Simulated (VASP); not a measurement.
# Geometry relaxation, with input and output: AlN (part 2 of 2)

The same run, continued: AlN (P6₃mc, 4 atoms in the cell); Kohn-Sham DFT of a periodic cell, PBEsol, VASP PAW PBE potentials, recommended, no spin polarisation (VASP 6.6.1); cutoff 600 eV, 12×12×5 k-mesh, Gaussian smearing of 0.03 eV. The structure was built on a prototype by a generator; it need not be a known phase.

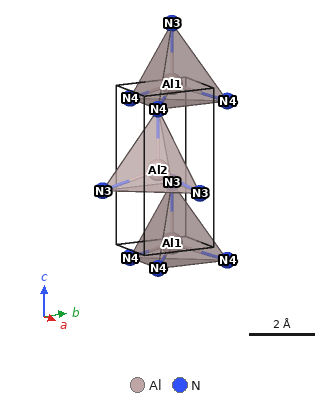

**Figure 1.** The geometry at step 1 of the log (polyhedral view of the cell of the calculation, seen slightly off an axis; polyhedra are completed across the faces of the cell; atoms are numbered from 1 in the order of the input).

### Parts of OUTCAR, continued
```
  FORCE on cell =-STRESS in cart. coord.  units (eV):
  Direction    XX          YY          ZZ          XY          YZ          ZX
  --------------------------------------------------------------------------------------
  -------------------------------------------------------------------------------------
  Total       -0.0332648     -0.0332648     -0.0092941      0.0000000      0.0000000      0.0000000
  in kB       -1.2739620     -1.2739620     -0.3559429      0.0000000      0.0000000      0.0000000
  external PRESSURE =      -0.9679556 kB  Pullay stress =       0.0000000 kB

 VOLUME and BASIS-vectors are now :
 -----------------------------------------------------------------------------
  energy-cutoff  :      600.00
  volume of cell :       41.83
      direct lattice vectors                 reciprocal lattice vectors
     3.113520073  0.000000000  0.000000000     0.321179879  0.185433290  0.000000000
    -1.556760042  2.696387477  0.000000000     0.000000000  0.370866579  0.000000000
     0.000000000  0.000000000  4.983163855     0.000000000  0.000000000  0.200675721

 POSITION                                       TOTAL-FORCE (eV/Angst)
 -----------------------------------------------------------------------------------
     -0.00000      1.79759      4.96609         0.000000     -0.000000     -0.008507
      1.55676      0.89880      2.47451        -0.000000      0.000000     -0.008507
     -0.00000      1.79759      1.88576        -0.000000     -0.000000      0.008507
      1.55676      0.89880      4.37734         0.000000      0.000000      0.008507
 -----------------------------------------------------------------------------------
    total drift:                               -0.000009      0.000005      0.000247

  FREE ENERGIE OF THE ION-ELECTRON SYSTEM (eV)
  ---------------------------------------------------
  free  energy   TOTEN  =       -31.3157342517 eV

  energy  without entropy=      -31.3157342517  energy(sigma->0) =      -31.31573425

--------------------------------------- Ionic step        2  -------------------------------------------

 number of electron      16.0000001 magnetization

------------------------ aborting loop because EDIFF is reached ----------------------------------------

  FORCE on cell =-STRESS in cart. coord.  units (eV):
  Direction    XX          YY          ZZ          XY          YZ          ZX
  --------------------------------------------------------------------------------------
  -------------------------------------------------------------------------------------
  Total        0.0356624      0.0356624     -0.0039681     -0.0000000     -0.0000000      0.0000000
  in kB        1.3670339      1.3670339     -0.1521083     -0.0000000     -0.0000000      0.0000000
  external PRESSURE =       0.8606532 kB  Pullay stress =       0.0000000 kB

 VOLUME and BASIS-vectors are now :
 -----------------------------------------------------------------------------
  energy-cutoff  :      600.00
  volume of cell :       41.80
      direct lattice vectors                 reciprocal lattice vectors
     3.112270942  0.000000000  0.000000000     0.321308787  0.185507715  0.000000000
    -1.556135476  2.695305698  0.000000000    -0.000000000  0.371015429  0.000000000
     0.000000000  0.000000000  4.982605275     0.000000000  0.000000000  0.200698218

 POSITION                                       TOTAL-FORCE (eV/Angst)
 -----------------------------------------------------------------------------------
     -0.00000      1.79687      4.96512        -0.000000     -0.000000      0.005161
      1.55614      0.89844      2.47382        -0.000000      0.000000      0.005161
     -0.00000      1.79687      1.88596        -0.000000      0.000000     -0.005161
      1.55614      0.89844      4.37726         0.000000     -0.000000     -0.005161
 -----------------------------------------------------------------------------------
    total drift:                               -0.000008      0.000005     -0.000366

  FREE ENERGIE OF THE ION-ELECTRON SYSTEM (eV)
  ---------------------------------------------------
  free  energy   TOTEN  =       -31.3157389054 eV

  energy  without entropy=      -31.3157389054  energy(sigma->0) =      -31.31573891

--------------------------------------- Ionic step        3  -------------------------------------------

 number of electron      16.0000001 magnetization

 Free energy of the ion-electron system (eV)
  ---------------------------------------------------
  ext. energy  EPLUGINS =         0.00000000
  ---------------------------------------------------
  free energy    TOTEN  =       -31.31574658 eV

  energy without entropy =      -31.31574658  energy(sigma->0) =      -31.31574658

 E-fermi :   6.2081     XC(G=0): -11.1028     alpha+bet :-15.8967

 val. band max:        6.0567660823   @ k =   0.0000   0.0000   0.0000
 cond. band min:      10.1758678238   @ k =   0.0000   0.0000   0.0000
 fundamental gap:      4.1191017415
 Fermi energy:         6.2080591481

 k-point     1 :       0.0000    0.0000    0.0000
  band No.  band energies     occupation
      1      -9.1089      2.00000
      2      -6.9276      2.00000
      3       0.0033      2.00000
      4       5.1802      2.00000
      5       5.1802      2.00000
      6       5.8341      2.00000
      7       5.8341      2.00000
      8       6.0568      2.00000
      9      10.1759      0.00000
     10      12.6125      0.00000
     11      16.5545      0.00000
     12      17.0832      0.00000

 k-point     2 :       0.0833    0.0000    0.0000
  band No.  band energies     occupation
      1      -9.0194      2.00000
      2      -6.8767      2.00000
      3       0.1093      2.00000
      4       4.7625      2.00000
      5       5.0617      2.00000
      6       5.4168      2.00000
      7       5.8216      2.00000
      8       6.0182      2.00000
      9      10.5973      0.00000
     10      12.9824      0.00000
     11      16.1832      0.00000
     12      16.4661      0.00000

 k-point     3 :       0.1667    0.0000    0.0000
  band No.  band energies     occupation
      1      -8.7585      2.00000
      2      -6.7374      2.00000
      3       0.4219      2.00000
      4       3.7462      2.00000
      5       4.5366      2.00000
      6       4.7841      2.00000
      7       5.7552      2.00000
      8       5.8825      2.00000
      9      11.4523      0.00000
     10      13.6691      0.00000
     11      15.1097      0.00000
     12      15.7083      0.00000

 k-point     4 :       0.2500    0.0000    0.0000
  band No.  band energies     occupation
      1      -8.3518      2.00000
      2      -6.5529      2.00000
      3       0.9229      2.00000
      4       2.5627      2.00000
      5       3.5692      2.00000
      6       4.4662      2.00000
      7       5.6129      2.00000
      8       5.6320      2.00000
      9      12.1451      0.00000
     10      13.5329      0.00000
     11      14.0249      0.00000
     12      15.9847      0.00000

 k-point     5 :       0.3333    0.0000    0.0000
  band No.  band energies     occupation
      1      -7.8517      2.00000
      2      -6.3996      2.00000
      3       1.5083      2.00000
      4       1.5787      2.00000
      5       2.7032      2.00000
      6       4.1903      2.00000
      7       5.1740      2.00000
      8       5.4956      2.00000
      9      12.1616      0.00000
     10      12.6232      0.00000
     11      13.9126      0.00000
     12      16.2635      0.00000

 [... the levels of 18 k-points are left out ...]

 k-point    24 :       0.3333    0.0000    0.2000
  band No.  band energies     occupation
      1      -7.7326      2.00000
      2      -6.5620      2.00000
      3       1.0520      2.00000
      4       2.0643      2.00000
      5       2.7882      2.00000
      6       4.2949      2.00000
      7       5.2649      2.00000
      8       5.3449      2.00000
      9      11.6851      0.00000
     10      12.5735      0.00000
     11      14.5738      0.00000
     12      16.0887      0.00000

 [... further k-points ...]

------------------------ aborting loop because EDIFF is reached ----------------------------------------

  FORCE on cell =-STRESS in cart. coord.  units (eV):
  Direction    XX          YY          ZZ          XY          YZ          ZX
  --------------------------------------------------------------------------------------
  -------------------------------------------------------------------------------------
  Total        0.0049843      0.0049843     -0.0069262     -0.0000000      0.0000000     -0.0000000
  in kB        0.1909870      0.1909870     -0.2653959     -0.0000000      0.0000000     -0.0000000
  external PRESSURE =       0.0388594 kB  Pullay stress =       0.0000000 kB

 VOLUME and BASIS-vectors are now :
 -----------------------------------------------------------------------------
  energy-cutoff  :      600.00
  volume of cell :       41.81
      direct lattice vectors                 reciprocal lattice vectors
     3.112805420  0.000000000  0.000000000     0.321253617  0.185475863  0.000000000
    -1.556402715  2.695768569  0.000000000    -0.000000000  0.370951725  0.000000000
     0.000000000  0.000000000  4.982844280     0.000000000  0.000000000  0.200688591

 POSITION                                       TOTAL-FORCE (eV/Angst)
 -----------------------------------------------------------------------------------
     -0.00000      1.79718      4.96554         0.000000     -0.000000     -0.000868
      1.55640      0.89859      2.47411         0.000000      0.000000     -0.000868
     -0.00000      1.79718      1.88587        -0.000000      0.000000      0.000868
      1.55640      0.89859      4.37730         0.000000     -0.000000      0.000868
 -----------------------------------------------------------------------------------
    total drift:                               -0.000009      0.000005      0.000413

  FREE ENERGIE OF THE ION-ELECTRON SYSTEM (eV)
  ---------------------------------------------------
  free  energy   TOTEN  =       -31.3157465798 eV

  energy  without entropy=      -31.3157465798  energy(sigma->0) =      -31.31574658

 reached required accuracy - stopping structural energy minimisation
```

### CONTCAR
```
AlN
   1.00000000000000
     3.1128054196682213    0.0000000000013517    0.0000000000000000
    -1.5564027149317694    2.6957685691332309    0.0000000000000000
     0.0000000000000000    0.0000000000000000    4.9828442800740413
  Al              N
     2     2
Direct
     0.3333333300000021    0.6666666699999979    0.9965264876574235
     0.6666666699999979    0.3333333300000021    0.4965264876574234
     0.3333333300000021    0.6666666699999979    0.3784735123425766
     0.6666666699999979    0.3333333300000021    0.8784735123425765

  0.00000000E+00  0.00000000E+00  0.00000000E+00
  0.00000000E+00  0.00000000E+00  0.00000000E+00
  0.00000000E+00  0.00000000E+00  0.00000000E+00
  0.00000000E+00  0.00000000E+00  0.00000000E+00
```

### Trajectory as extended XYZ (Å, eV, eV/Å), 3 frames, from step=0 to step=2
```
4
Lattice="3.1135 0.0000 0.0000 -1.5568 2.6964 0.0000 0.0000 0.0000 4.9832" Properties=species:S:1:pos:R:3:forces:R:3 step=0 energy=-31.31573
Al    0.0000    1.7976    4.9661    0.0000   0.0000  -0.0085
Al    1.5568    0.8988    2.4745    0.0000   0.0000  -0.0085
N     0.0000    1.7976    1.8858    0.0000   0.0000   0.0085
N     1.5568    0.8988    4.3773    0.0000   0.0000   0.0085
4
Lattice="3.1123 0.0000 0.0000 -1.5561 2.6953 0.0000 0.0000 0.0000 4.9826" Properties=species:S:1:pos:R:3:forces:R:3 step=1 energy=-31.31574
Al    0.0000    1.7969    4.9651    0.0000   0.0000   0.0052
Al    1.5561    0.8984    2.4738    0.0000   0.0000   0.0052
N     0.0000    1.7969    1.8860    0.0000   0.0000  -0.0052
N     1.5561    0.8984    4.3773    0.0000   0.0000  -0.0052
4
Lattice="3.1128 0.0000 0.0000 -1.5564 2.6958 0.0000 0.0000 0.0000 4.9828" Properties=species:S:1:pos:R:3:forces:R:3 step=2 energy=-31.31575
Al    0.0000    1.7972    4.9655    0.0000   0.0000  -0.0009
Al    1.5564    0.8986    2.4741    0.0000   0.0000  -0.0009
N     0.0000    1.7972    1.8859    0.0000   0.0000   0.0009
N     1.5564    0.8986    4.3773    0.0000   0.0000   0.0009
```

The run was set up as follows.

### INCAR
```
  ALGO = Normal
  EDIFF = 1E-7
  EDIFFG = -0.005
  ENCUT = 600
  GGA = PS
  IBRION = 2
  ISIF = 3
  ISMEAR = 0
  LASPH = T
  LCHARG = F
  LREAL = F
  LWAVE = F
  NELM = 80
  NSW = 90
  PREC = Accurate
  SIGMA = 0.03
```

### KPOINTS
```
k-points
0
Gamma
  12 12 5
```

### POSCAR
```
AlN                                     
1.0
    3.1135200728     -0.0000000000      0.0000000000
   -1.5567600415      2.6963874769     -0.0000000000
    0.0000000000      0.0000000000      4.9831638550
  Al              N             
     2     2
Direct
     0.3333333300000021    0.6666666699999979    0.9965736044761041
     0.6666666699999979    0.3333333300000021    0.4965736044761042
     0.3333333300000021    0.6666666699999979    0.3784263955238958
     0.6666666699999979    0.3333333300000021    0.8784263955238959
```

Launch command:
```bash
cat potpaw_PBE.64/Al/POTCAR potpaw_PBE.64/N/POTCAR > POTCAR
mpirun -np 1 vasp_std > vasp.out
```

### Summary

| quantity | value |
| --- | --- |
| outcome | converged |
| space group (tolerance 0.01 Å) | P6₃mc (186) |
| electrons treated | 16 |
| free energy | −31.3157 eV |
| Fermi energy | 6.208 eV |
| gap on the k-point mesh | 4.12 eV |
| pressure | 0.00 GPa |
| final volume | 41.81 Å³ |
| largest force (length of the vector) at the end | 0.001 eV/Å |
| final cell | a = 3.113 Å, b = 3.113 Å, c = 4.983 Å, α = 90.00°, β = 90.00°, γ = 120.00° |
| hardware | 1 thread of Intel Xeon (Sapphire Rapids), 64 GiB of memory available, shared host |
| wall time | 34 s |
| peak memory | 0.18 GiB |
